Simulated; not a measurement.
# Two runs on GaN

System: GaN (P6₃/mmc, 4 atoms in the cell).
Method of run 1: DFT, r2SCAN, plane waves, PAW, no spin polarisation.

The structure was built on a prototype by a generator. The geometry comes from this level: r2SCAN. Text and figures count atoms from 1; the logs count them from 0 in places.

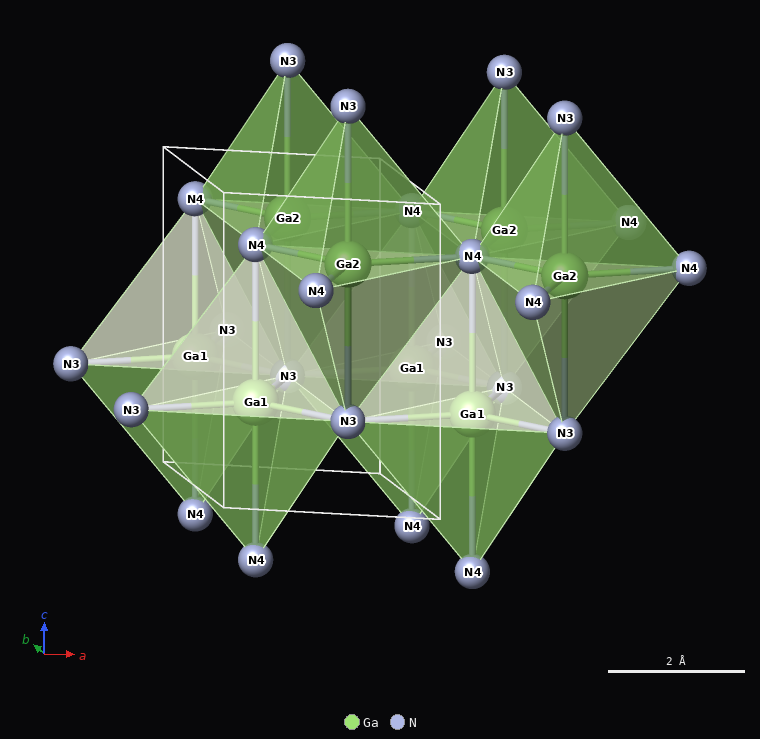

Figure 1. The structure (polyhedral view of the cell of the calculation, repeated 2 × 2 × 1, seen slightly off an axis; polyhedra are completed across the faces of the cell; atoms are numbered from 1 in the order of the input).

**The input, run 1**
```yaml
crystal:
  lattice:
    - [3.3000348257, 0.0, 0.0]
    - [-1.6500174128, 2.8579139924, 0.0]
    - [0.0, 0.0, 4.7558746756]
  atoms:
    - { symbol: Ga, position: [0.3333333333, 0.6666666667, 0.25] }
    - { symbol: Ga, position: [0.6666666667, 0.3333333333, 0.75] }
    - { symbol: "N", position: [0.6666666667, 0.3333333333, 0.25] }
    - { symbol: "N", position: [0.3333333333, 0.6666666667, 0.75] }
kpoints:
  mp_grid: { grid: [12, 12, 6] }
  band_path:
    path:
      - [0.0, 0.0, 0.0]
      - [0.5, 0.0, 0.0]
      - [0.3333333333, 0.3333333333, 0.0]
      - [0.0, 0.0, 0.5]
      - [0.5, 0.0, 0.5]
      - [0.3333333333, 0.3333333333, 0.5]
    npoints: 1
hamiltonian:
  xc: r2scan
scf:
  occupations: { method: fixed }
  n_extra_bands: 5
output:
  forces: true
  stress: true
  eigenvalues: true
```

Launched with:
```bash
dft run input.yaml --threads 2 --pin off --max-ram 2764MiB --backend cpu --events-out ev --progress --plain --runs-dir out
```

Hardware: 2 threads of Arm Neoverse V1, 24 GiB of memory available, shared host.

**Output, shortened to warnings, some set-up lines, iterations and results (run 1)**
```
Basis set: ecut = 500 eV, 1145 PW (Γ), exchange–correlation on 100×100×144 points (64 copies of the dense FFT grid, shifted against one another)
Symmetry: 24 space group operations
k-points: 76 of 864
Initial density: superposition of atomic densities (neutral atoms: chi_scale 0, normalization atom), corrected by the library's trained network
[...]
SCF iter   1: F=—  HF=-8351.717305 eV  |F-HF|=—  |Δ(HF+E_count)|=         —  Δρ=1.43e-2  dr2=4.29e-2  dr2_τ=2.05e-1  ethr=1.77e-3  ⟨swp⟩=4.6  Hψ=6449  notcnv=0  defer=194
SCF iter   2: F=—  HF=-8351.780181 eV  |F-HF|=—  |Δ(HF+E_count)|=   6.29e-2  Δρ=6.87e-3  dr2=1.37e-2  dr2_τ=2.35e-4  ethr=1.19e-4  ⟨swp⟩=2.0  Hψ=3884  notcnv=0  defer=226
SCF iter   3: F=—  HF=-8351.779328 eV  |F-HF|=—  |Δ(HF+E_count)|=   8.53e-4  Δρ=3.79e-3  dr2=2.67e-3  dr2_τ=1.77e-4  ethr=3.81e-5  ⟨swp⟩=2.4  Hψ=2591  notcnv=0  defer=227
SCF iter   4: F=—  HF=-8351.779253 eV  |F-HF|=—  |Δ(HF+E_count)|=   7.54e-5  Δρ=5.01e-4  dr2=8.42e-5  dr2_τ=2.69e-5  ethr=7.43e-6  ⟨swp⟩=3.0  Hψ=3193  notcnv=0  defer=227
SCF iter   5: F=—  HF=-8351.779285 eV  |F-HF|=—  |Δ(HF+E_count)|=   3.22e-5  Δρ=1.71e-4  dr2=7.21e-6  dr2_τ=6.51e-7  ethr=2.34e-7  ⟨swp⟩=2.8  Hψ=3119  notcnv=0  defer=86
SCF iter   6: F=—  HF=-8351.779291 eV  |F-HF|=—  |Δ(HF+E_count)|=   6.68e-6  Δρ=2.43e-5  dr2=2.92e-7  dr2_τ=1.21e-8  ethr=2.00e-8  ⟨swp⟩=2.7  Hψ=3040  notcnv=0  defer=151
SCF iter   7: F=-8351.779291 eV  HF=-8351.779291 eV  |F-HF|=1.67e-8  |Δ(HF+E_count)|=   6.28e-8  Δρ=8.50e-6  dr2=3.49e-8  dr2_τ=1.56e-9  ethr=2.78e-10  ⟨swp⟩=9.1  Hψ=8962  …
SCF 1 converged in 7 iterations: F = -8351.779291 eV  dr2 = 3.49e-8
NSCF: frozen V_eff on 6 k-points
SCF converged after 7 iterations
Free energy (F): -8351.779291 eV
Harris-Foulkes:  -8351.779291 eV  (|F-HF|=1.67e-8)
Internal energy: -8351.779291 eV  (E = F + TS)
E sigma→0 (E₀):  -8351.779291 eV
Fermi energy:    10.324115 eV
--- Per-component energies (eV) ---
  E_band       = -23.695855
  E_kinetic    = 494.424365
  E_local      = -3867.480180  (includes V_loc(G=0)·N_el)
  E_nonlocal   = 954.240282
  E_hartree    = 1786.878176
  E_xc         = -243.090734
  E_vxc        = -286.486204  (∫ρ·V_xc dr)
  E_paw        = -4276.315566  (= ΣΔE_a)
  E_vpaw       = -907.682151  (= ΣTr[D̂ρ^β])
  E_aug_tail   = -0.000047  (compensation charges beyond the density's cutoff)
  E_vtau       = 15.531322  (kinetic-family band-sum trace: ∫τ·v_τ [+ j·A + Jᵃ·Aᵃ] dr)
  E_ewald      = -3199.070319
  E_core_change = -1.365269  (= ΣΔE_core)
  E_smearing   = -0.000000  (= −TS)
  E_closure    = -0.000000  (closes the sum)
  Σ components = -8351.779291   (vs F -8351.779291, Δ=0.00e0)
--- Forces (eV/Å), atoms counted from 1 ---
  atom   1  Ga     0.00000000     0.00000000    -0.00000000
  atom   2  Ga    -0.00000000    -0.00000000     0.00000000
  atom   3  N     -0.00000000    -0.00000000     0.00000000
  atom   4  N      0.00000000     0.00000000     0.00000000
  max |Σ_I F_I| component: 8.10e-17 eV/Å
--- Stress (GPa, compression-positive) ---
        0.001239       0.000000      -0.000000
        0.000000       0.001239      -0.000000
       -0.000000      -0.000000      -0.016282
  P = ⅓ Tr σ = -0.0046 GPa (-0.046 kbar)
```

Run 2 used a changed input.

**The two runs side by side**

```csv
quantity,run 1,run 2
outcome,converged,converged
free energy per atom (eV),−2087.9448,−2083.7158
gap on the mesh (eV),1.87,1.46
pressure (GPa),0.00,6.35
largest force (eV/Å),0.000,0.000
SCF iterations,7,7
irreducible k-points,76,76
plane waves at Γ,1145,915
wall time (shared host),6.3 s,2.5 s
```

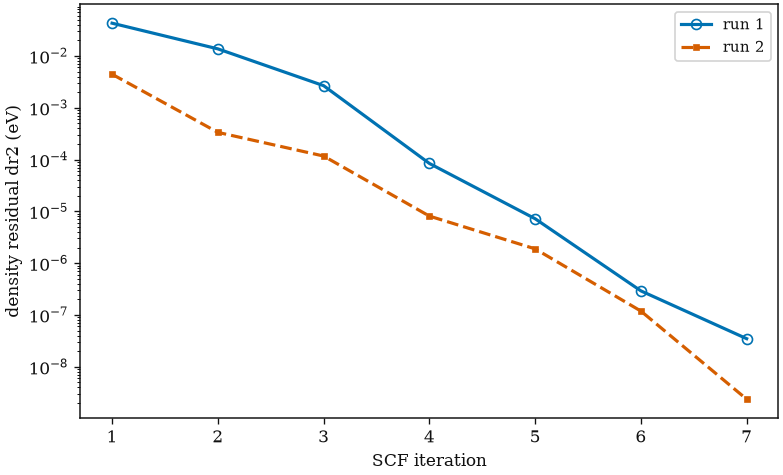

Figure 2. Convergence of the two runs: density residual dr2 against the SCF iteration. Run 1 takes 7 iterations in all, and run 2 takes 7.

Which change of the input explains these differences?

The change (lines with − go, lines with + come):
```diff
-  xc: r2scan
+  xc: pbe
```

The total energies belong to different methods, so their difference says nothing on which is more stable or more accurate. The gap on the mesh goes from 1.87 to 1.46 eV. The pressure goes from 0.00 to 6.35 GPa. The functional changes from r2SCAN to PBE. The number of SCF iterations is the same. The default cutoff goes from 500 to 420 eV with the change. The plane waves at Γ go from 1145 to 915. On the same kind of shared host run 2 took about 0.39 times as long.

**Output, shortened to warnings, some set-up lines, iterations and results (run 2)**
```
Basis set: ecut = 420 eV, 915 PW (Γ), exchange–correlation on 48×48×64 points (8 copies of the dense FFT grid, shifted against one another)
Symmetry: 24 space group operations
k-points: 76 of 864
Initial density: superposition of atomic densities (neutral atoms: chi_scale 0, normalization atom), corrected by the library's trained network
[...]
SCF iter   1: F=—  HF=-8334.862972 eV  |F-HF|=—  |Δ(HF+E_count)|=         —  Δρ=3.25e-3  dr2=4.44e-3  ethr=1.77e-3  ⟨swp⟩=4.4  Hψ=6262  notcnv=0  defer=171
SCF iter   2: F=—  HF=-8334.862845 eV  |F-HF|=—  |Δ(HF+E_count)|=   1.27e-4  Δρ=1.01e-3  dr2=3.35e-4  ethr=1.23e-5  ⟨swp⟩=2.1  Hψ=3443  notcnv=0  defer=227
SCF iter   3: F=—  HF=-8334.863213 eV  |F-HF|=—  |Δ(HF+E_count)|=   3.67e-4  Δρ=5.34e-4  dr2=1.17e-4  ethr=9.31e-7  ⟨swp⟩=2.0  Hψ=2205  notcnv=0  defer=216
SCF iter   4: F=—  HF=-8334.863423 eV  |F-HF|=—  |Δ(HF+E_count)|=   2.10e-4  Δρ=1.18e-4  dr2=8.11e-6  ethr=3.24e-7  ⟨swp⟩=2.2  Hψ=2909  notcnv=0  defer=214
SCF iter   5: F=—  HF=-8334.863368 eV  |F-HF|=—  |Δ(HF+E_count)|=   5.52e-5  Δρ=8.51e-5  dr2=1.89e-6  ethr=2.25e-8  ⟨swp⟩=2.0  Hψ=3028  notcnv=0  defer=77
SCF iter   6: F=—  HF=-8334.863369 eV  |F-HF|=—  |Δ(HF+E_count)|=   1.16e-6  Δρ=2.03e-5  dr2=1.19e-7  ethr=5.25e-9  ⟨swp⟩=2.0  Hψ=2977  notcnv=0  defer=78
SCF iter   7: F=-8334.863369 eV  HF=-8334.863369 eV  |F-HF|=1.95e-10  |Δ(HF+E_count)|=   8.56e-8  Δρ=2.73e-6  dr2=2.37e-9  ethr=2.78e-10  ⟨swp⟩=8.9  Hψ=8919  notcnv=0
SCF 1 converged in 7 iterations: F = -8334.863369 eV  dr2 = 2.37e-9
NSCF: frozen V_eff on 6 k-points
SCF converged after 7 iterations
Free energy (F): -8334.863369 eV
Harris-Foulkes:  -8334.863369 eV  (|F-HF|=1.95e-10)
Internal energy: -8334.863369 eV  (E = F + TS)
E sigma→0 (E₀):  -8334.863369 eV
Fermi energy:    10.582489 eV
--- Per-component energies (eV) ---
  E_band       = -1.948304
  E_kinetic    = 494.916874
  E_local      = -3860.816760  (includes V_loc(G=0)·N_el)
  E_nonlocal   = 950.039708
  E_hartree    = 1779.636266
  E_xc         = -257.408529
  E_vxc        = -268.092909  (∫ρ·V_xc dr)
  E_paw        = -4242.160698  (= ΣΔE_a)
  E_vpaw       = -877.268391  (= ΣTr[D̂ρ^β])
  E_aug_tail   = 0.000088  (compensation charges beyond the density's cutoff)
  E_ewald      = -3199.070319
  E_smearing   = -0.000000  (= −TS)
  E_closure    = 0.000000  (closes the sum)
  Σ components = -8334.863369   (vs F -8334.863369, Δ=0.00e0)
--- Forces (eV/Å), atoms counted from 1 ---
  atom   1  Ga     0.00000000     0.00000000    -0.00000000
  atom   2  Ga    -0.00000000    -0.00000000     0.00000000
  atom   3  N      0.00000000    -0.00000000    -0.00000000
  atom   4  N      0.00000000     0.00000000     0.00000000
  max |Σ_I F_I| component: 9.25e-18 eV/Å
--- Stress (GPa, compression-positive) ---
        7.077597       0.000000      -0.000000
       -0.000000       7.077597      -0.000000
       -0.000000      -0.000000       4.885867
  P = ⅓ Tr σ = 6.3470 GPa (63.470 kbar)
```

For run 2: The cell is under a pressure of 6.3 GPa at this level, so it is not at its volume of zero pressure.
